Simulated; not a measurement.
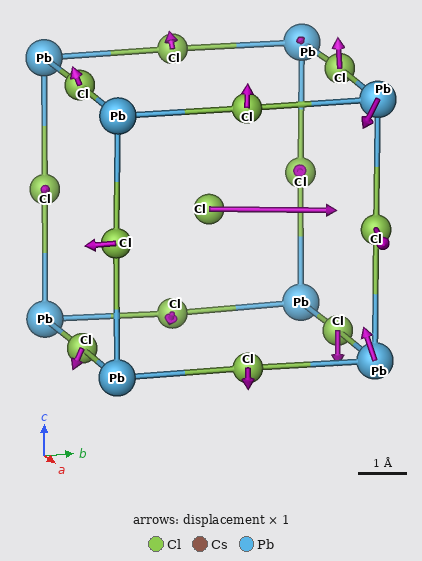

A relaxation of a defect cell of composition Cl24Cs8Pb8. The starting structure is drawn; purple arrows show the displacements, at their true length.

Style: ball-and-stick. Shown: the atoms within 5.0 Å of the atom that moves most (axes of the cell of the calculation (origin shifted)), slightly off an axis.

Theory: DFT, PBEsol, PAW, plane waves.

Input file:
```yaml
crystal:
  lattice:
    - [11.234338, 0.000000, 0.000000]
    - [0.000000, 11.234338, 0.000000]
    - [0.000000, 0.000000, 11.234338]
  atoms:
    - { symbol: Cl, position: [0.001019, 0.998049, 0.999833] }
    - { symbol: Cl, position: [0.249721, 0.250768, 0.998962] }
    - { symbol: Cl, position: [0.248414, 0.746638, 0.004248] }
    - { symbol: Cl, position: [0.248830, 0.748950, 0.495836] }
    - { symbol: Cl, position: [0.750172, 0.247899, 0.999122] }
    - { symbol: Cl, position: [0.753053, 0.250543, 0.501054] }
    - { symbol: Cl, position: [0.746872, 0.752444, 0.997659] }
    - { symbol: Cl, position: [0.749062, 0.750497, 0.501274] }
    - { symbol: Cl, position: [0.998647, 0.252673, 0.252655] }
    - { symbol: Cl, position: [0.999182, 0.248610, 0.751492] }
    - { symbol: Cl, position: [0.000487, 0.747381, 0.252771] }
    - { symbol: Cl, position: [0.001617, 0.751684, 0.749104] }
    - { symbol: Cl, position: [0.503630, 0.249109, 0.251586] }
    - { symbol: Cl, position: [0.498498, 0.249704, 0.747604] }
    - { symbol: Cl, position: [0.501273, 0.752990, 0.248841] }
    - { symbol: Cl, position: [0.501236, 0.751259, 0.750556] }
    - { symbol: Cl, position: [0.253753, 0.998867, 0.248191] }
    - { symbol: Cl, position: [0.247645, 0.002503, 0.749452] }
    - { symbol: Cl, position: [0.246066, 0.497186, 0.248979] }
    - { symbol: Cl, position: [0.251535, 0.500073, 0.750864] }
    - { symbol: Cl, position: [0.748151, 0.000117, 0.251117] }
    - { symbol: Cl, position: [0.750415, 0.999097, 0.745509] }
    - { symbol: Cl, position: [0.751113, 0.502012, 0.250398] }
    - { symbol: Cl, position: [0.749424, 0.500379, 0.752503] }
    - { symbol: Cs, position: [0.999370, 0.999337, 0.497251] }
    - { symbol: Cs, position: [0.999804, 0.501515, 0.999208] }
    - { symbol: Cs, position: [0.999636, 0.500746, 0.501580] }
    - { symbol: Cs, position: [0.499544, 0.003031, 0.000178] }
    - { symbol: Cs, position: [0.502032, 0.000774, 0.498163] }
    - { symbol: Cs, position: [0.500973, 0.499169, 0.998770] }
    - { symbol: Cs, position: [0.500037, 0.498016, 0.502890] }
    - { symbol: Cs, position: [0.248700, 0.248739, 0.501976] }
    - { symbol: Pb, position: [0.251846, 0.253709, 0.248622] }
    - { symbol: Pb, position: [0.250583, 0.248371, 0.748364] }
    - { symbol: Pb, position: [0.248719, 0.749837, 0.247770] }
    - { symbol: Pb, position: [0.251554, 0.747537, 0.747457] }
    - { symbol: Pb, position: [0.750713, 0.250446, 0.248459] }
    - { symbol: Pb, position: [0.748552, 0.249078, 0.750640] }
    - { symbol: Pb, position: [0.748688, 0.750557, 0.249736] }
    - { symbol: Pb, position: [0.751061, 0.751607, 0.750225] }
  symmetry: { detect: false }
kpoints:
  mp_grid: { grid: [1, 1, 1], shift: [0.25, 0.25, 0.25] }
hamiltonian:
  xc: pbesol
scf:
  occupations: { method: fermi_dirac, width: 0.01 }
relax:
  f_tol: 0.03
  max_steps: 80
  escape_saddle: false
  adjacent_minimum: "off"
output:
  forces: true
  eigenvalues: true
  populations: true
```

Launched with:
```bash
dft run in.yaml --threads 7 --pin off --max-ram 13300MiB --runs-dir r --events-out ev --progress --plain
```

> Atoms of which element are displaced furthest, and by how much?

Chlorine: up to 2.70 Å, against 0.78 Å for lead.

> What did the optimiser do to the structure, and how much energy did it gain?

The energy falls by 7.676 eV per cell of the calculation in 24 geometry steps. The largest force component goes from 5.1 to 0.018 eV/Å. The atom that moves furthest is Cl1 (2.70 Å along [1 3 0]). Largest moves by element: Cl 2.70 Å, Pb 0.78 Å, Cs 0.73 Å. The lattice vectors keep their values. Near-neighbour distances that change, for instance: Cl1–Pb33 4.899 → 2.741 Å, Cl1–Pb34 4.873 → 2.744 Å, Cl9–Pb37 2.786 → 3.046 Å, Cl17–Pb35 2.798 → 3.051 Å. New near contacts form: Cl1–Pb33 (4.90 → 2.74 Å), Cl1–Pb34 (4.87 → 2.74 Å). The run took 3.4 min on 7 threads of Arm Neoverse-V2, peak memory 2.2 GiB.
